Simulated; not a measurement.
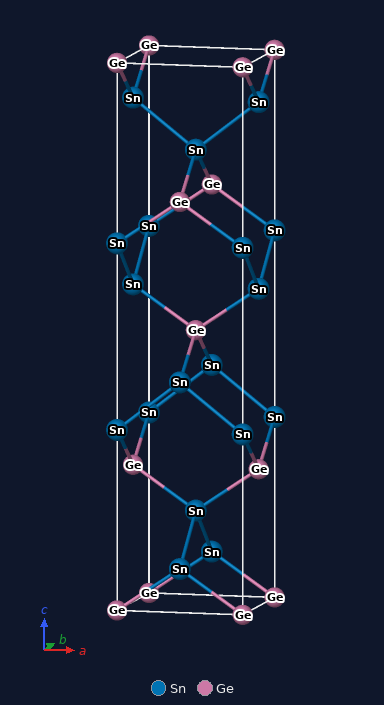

The crystal in a ball-and-stick representation, seen slightly off an axis. One conventional unit cell is framed, with atoms on its boundary repeated. Cell: a = 4.49 Å, b = 4.49 Å, c = 19.18 Å, α = 90.00°, β = 90.00°, γ = 90.00°.

The initial geometry was a structure type filled with these elements by a generator (whether the compound takes this form wasn't checked). Earlier steps of the study, as a rule a relaxation of our own, may have changed the cell and positions, so they can lie some per cent off the listed ones. A calculation with the program used it as input.

Q: Give a description of the structure.

A: The structure is one of Sn2Ge. The space group is I4_1/amd (No. 141); the lattice is body-centred tetragonal. One cell contains 8 Sn, 4 Ge, 12 atoms in all. About every Sn there are two Sn and two Ge in a tetrahedral arrangement (about 2.8 Å to Sn, 2.7 Å to Ge). Ge is linked to four Sn in a tetrahedral arrangement at about 2.7 Å. The bonds build a three-dimensional framework.

Setup: DFT PBE, scalar-relativistic, plane waves, PAW; 420 eV cutoff, k-points about 0.16 Å⁻¹ apart, Gaussian smearing of 0.1 eV, no spin polarisation.

Q: Is it conducting or gapped at this level?

A: No gap: in this calculation bands cross the Fermi level.

Q: Give the Bader charge of each element.

A: Sn +0.14 e; Ge -0.29 e.

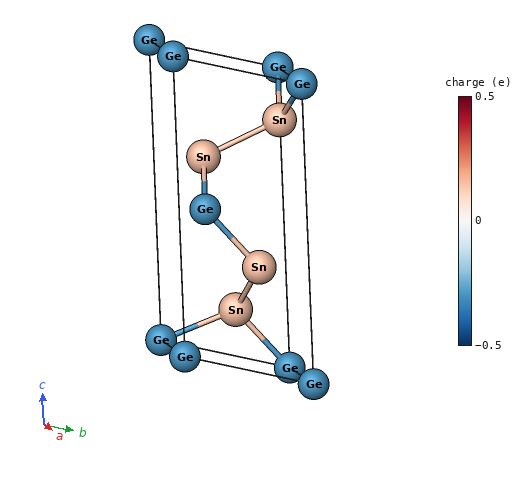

The atoms coloured by those charges. The run's cell of 6 atoms is drawn in a reduced setting, so axes and origin can differ from the first picture.

Q: Do the forces and the stress vanish for this geometry?

A: Yes. All forces vanish to within 0.01 eV/Å. The pressure is 0.0 GPa, close to zero.

Timing: the PBE single point behind this (6 atoms in its input) took 11 min of wall time on one thread of Intel Xeon at 2.5 GHz (Skylake/Cascade Lake), with a peak memory of 2.1 GiB. The command was `dft run input.yaml --threads 1 --pin off --max-ram 2560MiB --backend cpu --events-out ev --progress --plain --runs-dir out`. The host was shared, so the time is rough. The program was a development build.
